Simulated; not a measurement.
Consider Cd3TeSe2.

Input file:

```
crystal:
  lattice:
    - [4.4821365459, 0.0, 0.0]
    - [-2.241068273, 3.881644112, 0.0]
    - [0.0, 0.0, 21.963884037]
  atoms:
    - { symbol: Cd, position: [0.6666666667, 0.3333333333, 0.9997839408] }
    - { symbol: Cd, position: [0.6666666667, 0.3333333333, 0.3197882107] }
    - { symbol: Cd, position: [0.6666666667, 0.3333333333, 0.6803380023] }
    - { symbol: Cd, position: [0.3333333333, 0.6666666667, 0.1596527705] }
    - { symbol: Cd, position: [0.3333333333, 0.6666666667, 0.500468541] }
    - { symbol: Cd, position: [0.3333333333, 0.6666666667, 0.8399051477] }
    - { symbol: Te, position: [0.6666666667, 0.3333333333, 0.4503993632] }
    - { symbol: Te, position: [0.3333333333, 0.6666666667, 0.6302964101] }
    - { symbol: Se, position: [0.6666666667, 0.3333333333, 0.1223229512] }
    - { symbol: Se, position: [0.6666666667, 0.3333333333, 0.8024029527] }
    - { symbol: Se, position: [0.3333333333, 0.6666666667, 0.2822342671] }
    - { symbol: Se, position: [0.3333333333, 0.6666666667, 0.9624074428] }
basis:
  ecutwfc: 420
kpoints:
  mp_grid: { grid: [12, 12, 2] }
  band_path:
    path:
      - [[0.0, 0.0, 0.0], [0.5, 0.0, 0.0], [0.33333333, 0.33333333, 0.0], [0.0, 0.0, 0.0], [0.0, 0.0, 0.5], [0.5, 0.0, 0.5], [0.33333333, 0.33333333, 0.5], [0.0, 0.0, 0.5]]
      - [[0.5, 0.0, 0.5], [0.5, 0.0, 0.0]]
      - [[0.33333333, 0.33333333, 0.5], [0.33333333, 0.33333333, 0.0]]
    npoints: 10
hamiltonian:
  xc: pbesol
scf:
  occupations: { method: gaussian, width: 0.1 }
  n_extra_bands: 30
output:
  forces: true
  stress: true
  eigenvalues: true
  populations: true
  dos: { projected: true, de: 0.02, nscf_kmesh: { grid: [15, 15, 3] } }
  bader: false
  write_density: true
  write_potential: true
  elf: true
  volumetric_format: npy
```

Launched as:

```sh
dft run input.yaml --threads 1 --pin off --max-ram 2560MiB --backend cpu --events-out ev --progress --plain --runs-dir out
```

Below, planes, directions and counts refer to the conventional cell (a = 4.48 Å, b = 4.48 Å, c = 21.96 Å, α = 90.00°, β = 90.00°, γ = 120.00°).

Space group P3m1; a structure generated by program, which may or may not match a known phase; computed pressure about −2 GPa in this cell.

These are results of DFT PBEsol, scalar-relativistic, plane waves, PAW, not measurements.

Q: Predict the valence pseudo-density and electron localisation function between the atoms.

A: Cd–Se (2.68 Å): the density is about 0.36 e/Å³ at the midpoint; the ELF is about 0.40 at the midpoint and 0.15 at its lowest between the atoms.
Cd–Te (2.81 Å): ρ at the midpoint is about 0.35 e/Å³; the ELF is about 0.50 at the midpoint.
Cd–Te (2.85 Å): ρ is about 0.33 e/Å³ halfway; the ELF is about 0.50 at the midpoint and 0.15 at its lowest between the atoms.

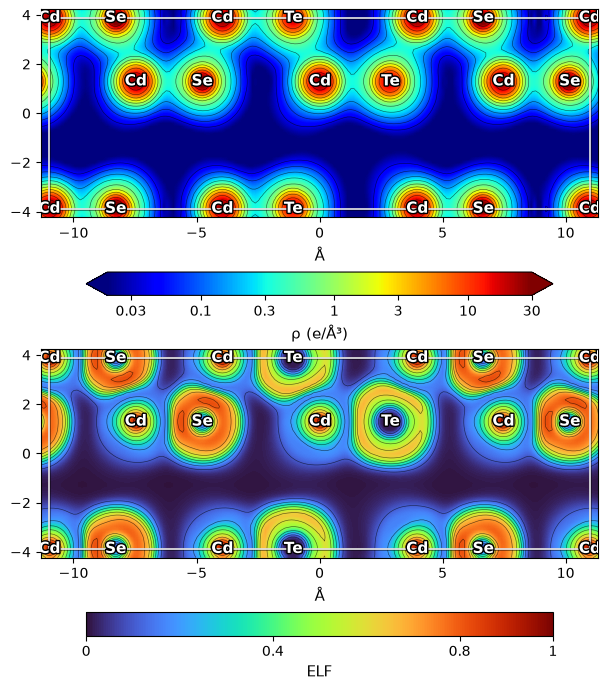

Computed valence pseudo-density and electron localisation function on the (110) plane of the conventional cell, in this order. 

Core electrons are frozen (PAW), and the valence fields are smoothed inside the atomic spheres.

The PBEsol single point behind this (12 atoms in its input) needed 8.5 min of wall time on one thread of Intel Xeon 6975P-C (Granite Rapids), with a peak memory of 2.5 GiB. The host was shared with other jobs. The program was a development build.
